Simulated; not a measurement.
# GW calculation of LiGaO₂ (part 1 of 2)

The run: GW calculation of LiGaO₂ (R-3m, 4 atoms in the cell). Method and program: G0W0 on r2SCAN, plane waves, PAW, no spin polarisation.

The structure was built on a prototype by a generator; it need not be a known phase. The geometry comes from this level: r2SCAN. It belongs to a series of runs on one base structure; here: starting point. Figures and captions count atoms from 1; the log counts them from 0 in places.

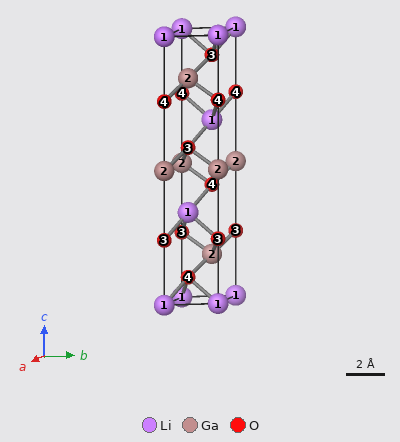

**Figure 1.** The structure (ball-and-stick view of the cell 3 times as large as that of the calculation, set on its symmetry axes, seen slightly off an axis; atoms are numbered from 1 in the order of the input).

**The input**
```yaml
crystal:
  lattice:
    - [1.4538406777, 0.8393753067, 4.8023766023]
    - [-1.4538406777, 0.8393753067, 4.8023766023]
    - [0.0, -1.6787506133, 4.8023766023]
  atoms:
    - { symbol: Li, position: [1.0, 0.0, 0.0] }
    - { symbol: Ga, position: [0.5, 0.5, 0.5] }
    - { symbol: O, position: [0.2414855592, 0.2414855592, 0.2414855592] }
    - { symbol: O, position: [0.7585144408, 0.7585144408, 0.7585144408] }
kpoints:
  mp_grid: { grid: [6, 6, 6] }
hamiltonian:
  xc: r2scan
scf:
  occupations: { method: fixed }
gw:
  n_empty_bands: 132
  ecut_chi: 140
  qp_bands: [v2, c2]
  qp_kpoints: band_edges
  screening: { model: contour_deformation }
```

Launched with:
```bash
dft run input.yaml --threads 2 --pin off --max-ram 3686MiB --backend cpu --events-out ev --progress --plain --runs-dir out
```

**The program's output**
```
Engine: dft, x86_64-unknown-linux-gnu
Pseudopotentials: kind: paw
Pseudopotential: Li, paw, valence charge 3, recommended cutoff 500 eV (meta_gga), Li.paw
Pseudopotential: Ga, paw, valence charge 13, recommended cutoff 500 eV (meta_gga), Ga.paw
Pseudopotential: O, paw, valence charge 6, recommended cutoff 500 eV (meta_gga), O.paw
Functional definition: r2SCAN
  parameter k0 = 0.174
  parameter k1 = 0.065
  parameter a1 = 4.9479
  exchange = r2scan_x(k0 = k0, k1 = k1, a1 = a1)
  correlation = r2scan_c
Crystal: 4 atoms, lattice volume = 35.163 Å³
Basis set: ecut = 500 eV, 893 PW (Γ), exchange–correlation on 160×160×160 points (64 copies of the dense FFT grid, shifted against one another)
Bands: 18, of which v1, the nominal top of the filled ones, is band 14 counted from 1 (13 counted from 0)
Symmetry: 12 space group operations
Space group: R-3m (ITA 166), of the structure as read, at distance tolerance 3.3e-5 Å
k-points: 32 of 216
Non-local potential: Li, projectors of the file, l = 0: 3, l = 1: 2, l = 2: 1
Non-local potential: Ga, projectors of the file, l = 0: 2, l = 1: 2, l = 2: 3, l = 3: 1
Non-local potential: O, projectors of the file, l = 0: 2, l = 1: 2, l = 2: 1
PAW form: soft (Blöchl's): semilocal exchange-correlation on the pseudo side does not see the compensation charge
PAW frozen core: Ga, regenerated for the run's functional (the file was generated under x = pbe(κ = 0.804, μ = 0.2195149727645171), c = pbe(β = 0.06672455060314922))
PAW frozen core: O, regenerated for the run's functional (the file was generated under x = pbe(κ = 0.804, μ = 0.2195149727645171), c = pbe(β = 0.06672455060314922))
PAW one-centre angular grid: Li, 302 points (default); XC on 327 of its mesh's 2665 points in the sphere
PAW one-centre angular grid: Ga, 590 points (default); XC on 160 Gauss nodes
PAW one-centre angular grid: O, 302 points (default); XC on 160 Gauss nodes
Initial density: superposition of atomic densities (neutral atoms: chi_scale 0, normalization atom), corrected by the library's trained network
Initial wavefunctions: pseudopotential atomic-orbital guess
Functional: x = r2scan, c = r2scan; τ floored in thin density (d = 2e-4 eV/Å³)
SCF iter   1: F=—  HF=-5135.984470 eV  |F-HF|=—  |Δ(HF+E_count)|=         —  Δρ=1.18e-2  dr2=2.25e-2  dr2_τ=1.27e-1  ethr=1.77e-3  ⟨swp⟩=4.2  Hψ=2632  notcnv=0  defer=52
preconditioner: auto → none  [insulator: Δε(μ)=4.853 eV  Ē_g=19.684 eV  n_scr=10 (ndim 8)  ℏωp=31.9 eV  f_vac=0.000  ε∞_Penn≈3.6]
SCF iter   2: F=—  HF=-5136.083969 eV  |F-HF|=—  |Δ(HF+E_count)|=   9.95e-2  Δρ=5.14e-3  dr2=4.24e-3  dr2_τ=3.35e-4  ethr=8.05e-5  ⟨swp⟩=3.0  Hψ=1354  notcnv=0  defer=64
SCF iter   3: F=—  HF=-5136.084462 eV  |F-HF|=—  |Δ(HF+E_count)|=   4.92e-4  Δρ=2.67e-3  dr2=8.75e-4  dr2_τ=8.10e-5  ethr=1.52e-5  ⟨swp⟩=2.0  Hψ=990  notcnv=0  defer=64
SCF iter   4: F=—  HF=-5136.084430 eV  |F-HF|=—  |Δ(HF+E_count)|=   3.16e-5  Δρ=8.32e-4  dr2=2.32e-4  dr2_τ=3.84e-5  ethr=3.13e-6  ⟨swp⟩=2.0  Hψ=992  notcnv=0  defer=64
SCF iter   5: F=—  HF=-5136.084365 eV  |F-HF|=—  |Δ(HF+E_count)|=   6.50e-5  Δρ=1.45e-4  dr2=6.47e-6  dr2_τ=5.74e-7  ethr=8.30e-7  ⟨swp⟩=2.7  Hψ=1020  notcnv=0  defer=60
SCF iter   6: F=—  HF=-5136.084363 eV  |F-HF|=—  |Δ(HF+E_count)|=   1.73e-6  Δρ=4.05e-5  dr2=2.50e-7  dr2_τ=4.48e-8  ethr=2.31e-8  ⟨swp⟩=2.0  Hψ=789  notcnv=0
SCF iter   7: F=-5136.084363 eV  HF=-5136.084363 eV  |F-HF|=1.99e-8  |Δ(HF+E_count)|=  6.47e-10  Δρ=1.20e-5  dr2=3.20e-8  dr2_τ=1.75e-9  ethr=3.57e-10  ⟨swp⟩=3.7  Hψ=1768  notcnv=0
SCF 1 converged in 7 iterations: F = -5136.084363 eV  dr2 = 3.20e-8
  greatest PAW one-centre occupation: 0.999 electrons in one spin orbital (limit 2), on the Li atom at site 0 (counted from 0), in its partial waves of l = 0
```

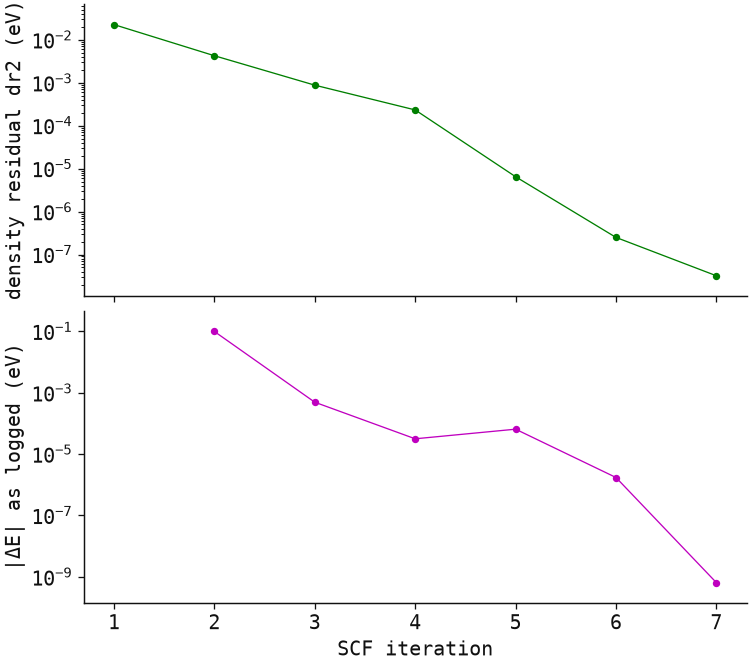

**Figure 2.** Convergence of the self-consistent field: density residual dr2 and size of the energy change against the SCF iteration. The residual falls at every step.

```
NSCF: frozen V_eff on 32 k-points
G₀W₀ screening: q 1/32
G₀W₀ screening: q 2/32 (q-point 6)
G₀W₀ screening: q 3/32 (q-point 7)
G₀W₀ screening: q 4/32 (q-point 8)
G₀W₀ screening: q 5/32 (q-point 11)
G₀W₀ screening: q 6/32 (q-point 20)
G₀W₀ screening: q 7/32 (q-point 21)
G₀W₀ screening: q 8/32 (q-point 22)
G₀W₀ screening: q 9/32 (q-point 24)
G₀W₀ screening: q 10/32 (q-point 2)
G₀W₀ screening: q 11/32 (q-point 3)
G₀W₀ screening: q 12/32 (q-point 5)
G₀W₀ screening: q 13/32 (q-point 9)
G₀W₀ screening: q 14/32 (q-point 10)
G₀W₀ screening: q 15/32 (q-point 12)
G₀W₀ screening: q 16/32 (q-point 15)
G₀W₀ screening: q 17/32 (q-point 16)
G₀W₀ screening: q 18/32 (q-point 17)
G₀W₀ screening: q 19/32 (q-point 18)
G₀W₀ screening: q 20/32 (q-point 19)
G₀W₀ screening: q 21/32 (q-point 23)
G₀W₀ screening: q 22/32 (q-point 25)
G₀W₀ screening: q 23/32 (q-point 26)
G₀W₀ screening: q 24/32 (q-point 28)
G₀W₀ screening: q 25/32 (q-point 29)
G₀W₀ screening: q 26/32 (q-point 30)
G₀W₀ screening: q 27/32 (q-point 31)
G₀W₀ screening: q 28/32 (q-point 4)
G₀W₀ screening: q 29/32 (q-point 13)
G₀W₀ screening: q 30/32 (q-point 14)
G₀W₀ screening: q 31/32 (q-point 27)
G₀W₀ screening: q 32/32
G₀W₀ self-energy: k 1/27
G₀W₀ self-energy: k 2/27
G₀W₀ self-energy: k 3/27
G₀W₀ self-energy: k 4/27
G₀W₀ self-energy: k 5/27
G₀W₀ self-energy: k 6/27
G₀W₀ self-energy: k 7/27
G₀W₀ self-energy: k 8/27
G₀W₀ self-energy: k 9/27
G₀W₀ self-energy: k 10/27
G₀W₀ self-energy: k 11/27
G₀W₀ self-energy: k 12/27
G₀W₀ self-energy: k 13/27
G₀W₀ self-energy: k 14/27
G₀W₀ self-energy: k 15/27
G₀W₀ self-energy: k 16/27
G₀W₀ self-energy: k 17/27
G₀W₀ self-energy: k 18/27
G₀W₀ self-energy: k 19/27
G₀W₀ self-energy: k 20/27
G₀W₀ self-energy: k 21/27
G₀W₀ self-energy: k 22/27
G₀W₀ self-energy: k 23/27
G₀W₀ self-energy: k 24/27
G₀W₀ self-energy: k 25/27
G₀W₀ self-energy: k 26/27
G₀W₀ self-energy: k 27/27
NSCF: frozen V_eff on 1 k-points
NSCF: frozen V_eff on 1 k-points
NSCF: frozen V_eff on 1 k-points
SCF converged after 7 iterations
Free energy (F): -5136.084363 eV
Harris-Foulkes:  -5136.084363 eV  (|F-HF|=1.99e-8)
Internal energy: -5136.084363 eV  (E = F + TS)
E sigma→0 (E₀):  -5136.084363 eV
Fermi energy:    7.092385 eV
--- Per-component energies (eV) ---
  E_band       = -113.546132
  E_kinetic    = 494.423786
  E_local      = -2723.056765  (includes V_loc(G=0)·N_el)
  E_nonlocal   = 498.539280
  E_hartree    = 1209.952921
  E_xc         = -220.179970
  E_vxc        = -286.587397  (∫ρ·V_xc dr)
  E_paw        = -2357.038289  (= ΣΔE_a)
  E_vpaw       = -534.233208  (= ΣTr[D̂ρ^β])
  E_aug_tail   = 0.001833  (compensation charges beyond the density's cutoff)
  E_vtau       = 17.464022  (kinetic-family band-sum trace: ∫τ·v_τ [+ j·A + Jᵃ·Aᵃ] dr)
  E_ewald      = -2038.010208
  E_core_change = -0.716952  (= ΣΔE_core)
  E_smearing   = -0.000000  (= −TS)
  E_closure    = 0.000000  (closes the sum)
  Σ components = -5136.084363   (vs F -5136.084363, Δ=0.00e0)
--- Band table (eV; the first three rows and the last of 32) ---
  k-point 0: bands = ["-36.8741", "-12.2269", "-10.3731", "-5.7276", "-5.7276", "-5.6459", "-5.4117", "-5.4117", "2.2757", "6.6895", "6.6895", "6.8661", "6.8983", "6.8983", "11.9776", "14.9747", "21.1507", "21.7613"]
  k-point 1: bands = ["-36.8679", "-11.9081", "-10.3835", "-5.6638", "-5.6318", "-5.5697", "-5.4174", "-5.3576", "2.4032", "5.0612", "5.8831", "6.1678", "6.8605", "6.9155", "13.3278", "16.3875", "19.9440", "21.1384"]
  k-point 2: bands = ["-36.8557", "-11.1657", "-10.4182", "-5.6504", "-5.6032", "-5.4491", "-5.3536", "-4.9739", "2.1241", "3.1724", "4.6907", "5.4002", "6.4517", "6.7413", "14.9731", "17.3948", "19.2202", "20.5896"]
  k-point 31: bands = ["-36.8740", "-12.1068", "-10.5756", "-5.7269", "-5.7269", "-5.6196", "-5.4114", "-5.4114", "3.2377", "5.3252", "6.6065", "6.6065", "6.9661", "6.9661", "13.0719", "15.3626", "20.7708", "22.5498"]
```

The run behind this (4 atoms in its input) took 5.3 min (wall time) on 2 threads of Intel Xeon Platinum 8375C (Ice Lake), with a peak memory of 0.73 GiB. The host was shared with other jobs. The program was a development build.
